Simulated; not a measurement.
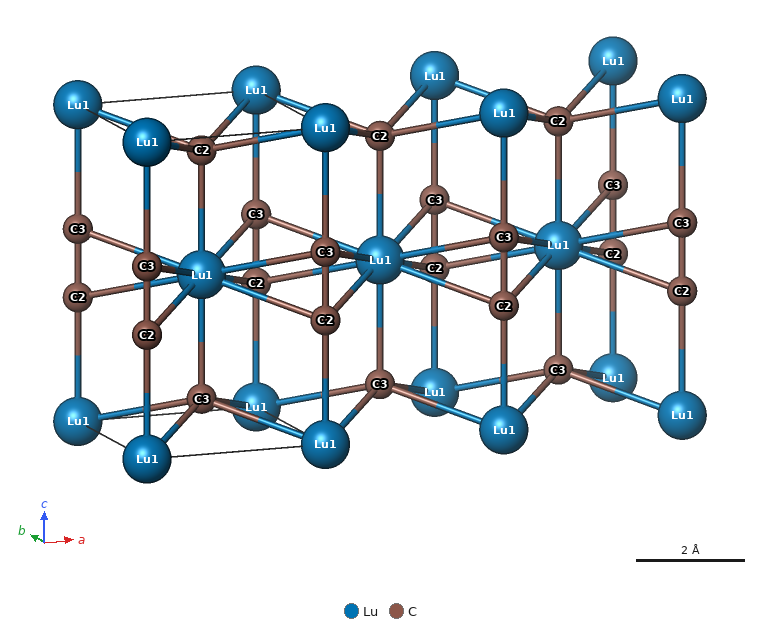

**Figure 1.** The structure (ball-and-stick view of the cell 2 times as large as that of the calculation, set on its symmetry axes, repeated 3 × 1 × 1, seen slightly off an axis; atoms are numbered from 1 in the order of the input).

LuC₂: single-point calculation

The run: single-point calculation of LuC₂ (I4/mmm, 3 atoms in the cell). Method and program: DFT, PBE, plane waves, PAW, no spin polarisation.

The structure was built on a prototype by a generator; it need not be a known phase. Figures and captions count atoms from 1; the log counts them from 0 in places.

Output:
```
Warning: output.forces, output.stress, relax.cell or npt_langevin: where a Kohn–Sham band that disperses or a degenerate level is filled in part under the method tetrahedron, the forces or the stress that this run publishes need not agree with its energy (scf.occupations.method in the input reference, under Limitations); prefer a smearing scheme for the forces or the stress
Engine: dft, aarch64-unknown-linux-gnu
Pseudopotentials: kind: paw
Pseudopotential: Lu, paw, valence charge 25, recommended cutoff 420 eV (normal), Lu.paw
Pseudopotential: C, paw, valence charge 4, recommended cutoff 420 eV (normal), C.paw
Functional definition: PBE
  parameter kappa = 0.804
  parameter beta = 0.06672455060314922
  exchange = pbe_x(kappa = kappa, mu = beta*pi^2/3)
  correlation = pbe_c(beta = beta)
Crystal: 3 atoms, lattice volume = 38.522 Å³
Basis set: ecut = 420 eV, 763 PW (Γ), exchange–correlation on 54×54×54 points (8 copies of the dense FFT grid, shifted against one another)
Bands: 21, of which v1, the nominal top of the filled ones, is band 17 counted from 1 (16 counted from 0)
Symmetry: 1 space group operations
k-points: 63 of 125 (time reversal used)
Non-local potential: Lu, projectors of the file, l = 0: 3, l = 1: 2, l = 2: 2, l = 3: 3
Non-local potential: C, projectors of the file, l = 0: 2, l = 1: 2, l = 2: 1
PAW form: soft (Blöchl's): semilocal exchange-correlation on the pseudo side does not see the compensation charge
PAW one-centre angular grid: Lu, 590 points (default); XC on 64 Gauss nodes
PAW one-centre angular grid: C, 110 points (default); XC on 64 Gauss nodes
Initial density: superposition of atomic densities (neutral atoms: chi_scale 0, normalization atom), corrected by the library's trained network
Initial wavefunctions: pseudopotential atomic-orbital guess
Functional: x = pbe(κ = 0.804, μ = 0.2195149727645171), c = pbe(β = 0.06672455060314922)
SCF iter   1: F=—  HF=-15234.764189 eV  |F-HF|=—  |Δ(HF+E_count)|=         —  Δρ=2.58e-3  dr2=1.71e-3  ethr=1.77e-3  ⟨swp⟩=5.5  Hψ=7403  notcnv=0
preconditioner: auto → Kerker (q_TF=auto, 2.659 Å⁻¹)  [metal: no gap  n_scr=14 (ndim 8)  ℏωp=33.3 eV  f_vac=0.000]
SCF iter   2: F=—  HF=-15234.762760 eV  |F-HF|=—  |Δ(HF+E_count)|=   1.43e-3  Δρ=1.47e-3  dr2=7.19e-4  ethr=5.17e-6  ⟨swp⟩=3.2  Hψ=4435  notcnv=0
SCF iter   3: F=—  HF=-15234.763186 eV  |F-HF|=—  |Δ(HF+E_count)|=   4.26e-4  Δρ=7.28e-4  dr2=2.08e-4  ethr=2.18e-6  ⟨swp⟩=3.0  Hψ=2520  notcnv=0
SCF iter   4: F=—  HF=-15234.763320 eV  |F-HF|=—  |Δ(HF+E_count)|=   1.33e-4  Δρ=4.34e-4  dr2=6.52e-5  ethr=6.29e-7  ⟨swp⟩=4.2  Hψ=3618  notcnv=0
SCF iter   5: F=—  HF=-15234.763230 eV  |F-HF|=—  |Δ(HF+E_count)|=   8.94e-5  Δρ=2.17e-4  dr2=1.37e-5  ethr=1.98e-7  ⟨swp⟩=3.3  Hψ=3641  notcnv=0
SCF iter   6: F=—  HF=-15234.763219 eV  |F-HF|=—  |Δ(HF+E_count)|=   1.11e-5  Δρ=6.05e-5  dr2=6.42e-7  ethr=4.14e-8  ⟨swp⟩=2.3  Hψ=2654  notcnv=0
SCF iter   7: F=—  HF=-15234.763221 eV  |F-HF|=—  |Δ(HF+E_count)|=   1.50e-6  Δρ=2.52e-5  dr2=1.09e-7  ethr=1.94e-9  ⟨swp⟩=3.9  Hψ=3278  notcnv=0  defer=2
SCF iter   8: F=-15234.763220 eV  HF=-15234.763220 eV  |F-HF|=1.43e-8  |Δ(HF+E_count)|=   2.15e-7  Δρ=8.26e-6  dr2=1.57e-8  ethr=3.03e-10  ⟨swp⟩=11.4  Hψ=12331  notcnv=0
SCF 1 converged in 8 iterations: F = -15234.763220 eV  dr2 = 1.57e-8
  Residual-converged pass: ⟨swp⟩=1.0  Hψ=1576  notcnv=0  max |occ|·‖R‖ = 7.1e-9 eV (tolerance 1.0e-8 eV)  dr2=1.57e-8  dr2_onsite=6.38e-9  max |Δocc| = 5.6e-12
  greatest PAW one-centre occupation: 0.998 electrons in one spin orbital (limit 2), on the Lu atom at site 0 (counted from 0), in its partial waves of l = 0
SCF converged after 8 iterations
Stability not checked: this state was not tested for a lower state beside it, because cold or Methfessel-Paxton smearing, or corrected tetrahedra, fill the levels in a way that the test cannot read (fill_not_monotonic; see scf.lower_state_search)
Free energy (F): -15234.763220 eV
Harris-Foulkes:  -15234.763220 eV  (|F-HF|=1.43e-8)
Internal energy: -15234.759338 eV  (E = F + TS)
E sigma→0 (E₀):  -15234.763220 eV
Entropy (-TS):   -0.003883 eV (-1.294 meV/atom)
Fermi energy:    14.479873 eV
--- Per-component energies (eV) ---
  E_band       = 54.964848
  E_kinetic    = 596.169328
  E_local      = -6848.817857  (includes V_loc(G=0)·N_el)
  E_nonlocal   = 629.591745
  E_hartree    = 2857.189319
  E_xc         = -315.282781
  E_vxc        = -378.608635  (∫ρ·V_xc dr)
  E_paw        = -7570.688148  (= ΣΔE_a)
  E_vpaw       = 342.262707  (= ΣTr[D̂ρ^β])
  E_aug_tail   = 0.000047  (compensation charges beyond the density's cutoff)
  E_ewald      = -4582.920992
  E_smearing   = -0.003883  (= −TS)
  E_closure    = 0.000000  (closes the sum)
  Σ components = -15234.763220   (vs F -15234.763220, Δ=0.00e0)
--- Forces (eV/Å), atoms counted from 1 ---
  atom   1  Lu    -0.00000018    -0.00000036    -0.00000015
  atom   2  C      0.00000022    -0.00000009    -0.04950527
  atom   3  C     -0.00000031     0.00000026     0.04950494
  max |Σ_I F_I| component: 4.83e-7 eV/Å
--- Stress (GPa, compression-positive) ---
       -0.078491       0.000008      -0.000005
        0.000007      -0.078495       0.000005
       -0.000005       0.000006       0.586518
  P = ⅓ Tr σ = 0.1432 GPa (1.432 kbar)
--- Band table (eV; the first three rows and the last of 63) ---
  k-point 0: bands = ["-41.8950", "-12.6110", "-12.6110", "-12.3718", "-1.7507", "7.9971", "8.6023", "9.0414", "9.0414", "9.3000", "9.3616", "9.3895", "9.3895", "10.3881", "11.3404", "11.3404", "13.6622", "13.6622", "14.9164", "16.8970", "17.8034"]
  k-point 1: bands = ["-41.8890", "-12.7222", "-12.6730", "-12.3925", "-1.2853", "7.7442", "8.3868", "9.1022", "9.2047", "9.3112", "9.3404", "9.3516", "9.4180", "9.9222", "9.9434", "10.7658", "12.5891", "15.9093", "16.9821", "17.8456", "20.3999"]
  k-point 2: bands = ["-41.8794", "-12.8512", "-12.7725", "-12.4266", "-1.0591", "8.1350", "8.2771", "9.1931", "9.2685", "9.2773", "9.3492", "9.3601", "9.3612", "9.7764", "9.9975", "10.5092", "11.3431", "17.4092", "19.0355", "20.0223", "20.2258"]
  k-point 62: bands = ["-41.8836", "-12.8553", "-12.6778", "-12.4250", "-0.9307", "7.0578", "8.4568", "9.1575", "9.2634", "9.3138", "9.3262", "9.3304", "9.3867", "9.4598", "9.9624", "10.4014", "13.2069", "17.3517", "18.7026", "18.8025", "19.5231"]
```

File rho_z.tsv:
```
# z_ang	rho[e/angstrom^3]
# format = dft-planar-average/11
# lattice	-1.785006354	1.785006354	3.022544456
# lattice	1.785006354	-1.785006354	3.022544456
# lattice	1.785006354	1.785006354	-3.022544456
# sites	3
# site	71	0.000000000	0.000000000	0.000000000
# site	6	0.000000000	0.000000000	2.369410049
# site	6	0.000000000	0.000000000	3.675678863
0.000000	2.307771e0
0.145854	2.215341e0
0.291708	1.965028e0
0.437562	1.623163e0
0.583415	1.263398e0
0.729269	9.400214e-1
0.875123	6.792651e-1
1.020977	4.849789e-1
1.166831	3.486985e-1
1.312685	2.575933e-1
1.458539	1.989639e-1
1.604392	1.624432e-1
1.750246	1.410029e-1
1.896100	1.309465e-1
2.041954	1.309465e-1
2.187808	1.410029e-1
2.333662	1.624432e-1
2.479516	1.989639e-1
2.625369	2.575933e-1
2.771223	3.486985e-1
2.917077	4.849789e-1
3.062931	6.792651e-1
3.208785	9.400214e-1
3.354639	1.263398e0
3.500493	1.623163e0
3.646346	1.965028e0
3.792200	2.215341e0
```

File v_z.tsv:
```
# z_ang	v_es[eV]	v_tot[eV]
# format = dft-planar-average/11
# xc	pbe
# density_cutoff_ev	1680
# datasets	Lu=:simpson_from_first_knot:soft	C=:simpson_from_first_knot:soft
# lattice	-1.785006354	1.785006354	3.022544456
# lattice	1.785006354	-1.785006354	3.022544456
# lattice	1.785006354	1.785006354	-3.022544456
# sites	3
# site	71	0.000000000	0.000000000	0.000000000
# site	6	0.000000000	0.000000000	2.369410049
# site	6	0.000000000	0.000000000	3.675678863
0.000000	-6.726575e0	-2.150442e1
0.145854	-6.215838e0	-2.089375e1
0.291708	-4.765434e0	-1.916016e1
0.437562	-2.579270e0	-1.652657e1
0.583415	8.861764e-2	-1.326072e1
0.729269	2.964606e0	-9.675661e0
0.875123	5.747934e0	-6.108441e0
1.020977	8.166507e0	-2.853226e0
1.166831	1.010629e1	-8.810099e-2
1.312685	1.161863e1	2.163244e0
1.458539	1.274027e1	3.914832e0
1.604392	1.349216e1	5.141038e0
1.750246	1.393868e1	5.821710e0
1.896100	1.414751e1	6.070536e0
2.041954	1.414751e1	6.070536e0
2.187808	1.393868e1	5.821710e0
2.333662	1.349216e1	5.141038e0
2.479516	1.274027e1	3.914832e0
2.625369	1.161863e1	2.163244e0
2.771223	1.010629e1	-8.810106e-2
2.917077	8.166507e0	-2.853226e0
3.062931	5.747934e0	-6.108441e0
3.208785	2.964606e0	-9.675661e0
3.354639	8.861757e-2	-1.326072e1
3.500493	-2.579270e0	-1.652657e1
3.646346	-4.765434e0	-1.916016e1
3.792200	-6.215838e0	-2.089375e1
```

The run was set up as follows.

Input file:
```yaml
crystal:
  lattice:
    - [-1.7850063536, 1.7850063536, 3.0225444558]
    - [1.7850063536, -1.7850063536, 3.0225444558]
    - [1.7850063536, 1.7850063536, -3.0225444558]
  atoms:
    - { symbol: Lu, position: [0.0, 0.0, 0.0] }
    - { symbol: C, position: [0.3919561951, 0.3919561951, 0.0] }
    - { symbol: C, position: [0.6080438049, 0.6080438049, 0.0] }
  symmetry: { detect: false }
basis:
  ecutwfc: 420
  ecutrho_ratio: 4
kpoints:
  mp_grid: { grid: [5, 5, 5] }
hamiltonian:
  xc: pbe
scf:
  occupations: { method: tetrahedron }
output:
  forces: true
  stress: true
  write_density: true
  write_potential: true
  elf: true
  volumetric_format: npy
```

Launch command:
```bash
dft run input.yaml --threads 2 --pin off --max-ram 2662MiB --backend cpu --events-out ev --progress --plain --runs-dir out
```

Results in brief:

```tsv
quantity	value
outcome	converged
space group (tolerance 0.01 Å)	I4/mmm (139)
electrons treated	33
free energy	−15234.7632 eV
Fermi energy	14.480 eV
pressure	0.14 GPa
largest force (length of the vector)	0.050 eV/Å
hardware	2 threads of Arm Neoverse V2, 24 GiB of memory available, shared host
wall time	3.9 s (CPU time 7.6 s)
peak memory	0.34 GiB
```

Remarks:

Settings chosen away from the usual ones: kpoints.mp_grid.grid = [5, 5, 5], scf.occupations.width = null, scf.occupations.method = "tetrahedron", crystal.symmetry = {"detect": false}. These settings are looser than, or depart from, a standard set-up, so the numbers are not reference values for this system. Warnings of the run: forces and stress from tetrahedron occupations may miss the slope of the energy.
